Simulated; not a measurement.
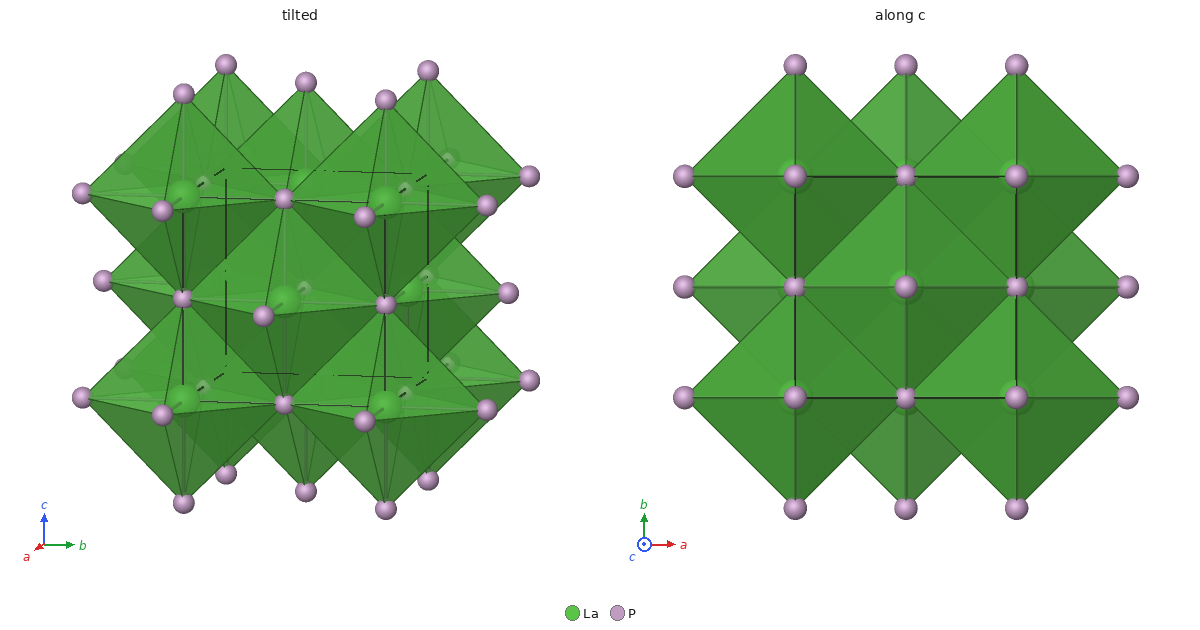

A polyhedral rendering, viewed slightly off an axis and along the c axis. The edges of the conventional unit cell are marked. A few atoms beyond the faces are included.

LaP, space group Fm-3m (No. 225), a = 6.06 Å, b = 6.06 Å, c = 6.06 Å, α = 90.00°, β = 90.00°, γ = 90.00°.

Computational set-up: DFT, HSE06, plane waves, PAW, plane-wave cutoff 420 eV, k-points about 0.45 Å⁻¹ apart, Fermi-Dirac smearing of 0.02 eV, no spin polarisation.

Question: Classify it as metallic or gapped, with the value.

Answer: A semiconductor at this level, with a gap of 0.14 eV, indirect; the smallest direct gap is 0.51 eV.

The structure comes from a structure type filled with these elements by a generator (whether the compound takes this form wasn't checked). A relaxation with DFT, HSE06, plane waves, PAW gave the geometry drawn.

Time and hardware: the HSE06 relaxation behind this (2 atoms in its input) took 67 s of wall time on 2 threads of Arm Neoverse N1, with a peak memory of 0.73 GiB. The host was shared with other jobs. The program was a development build.
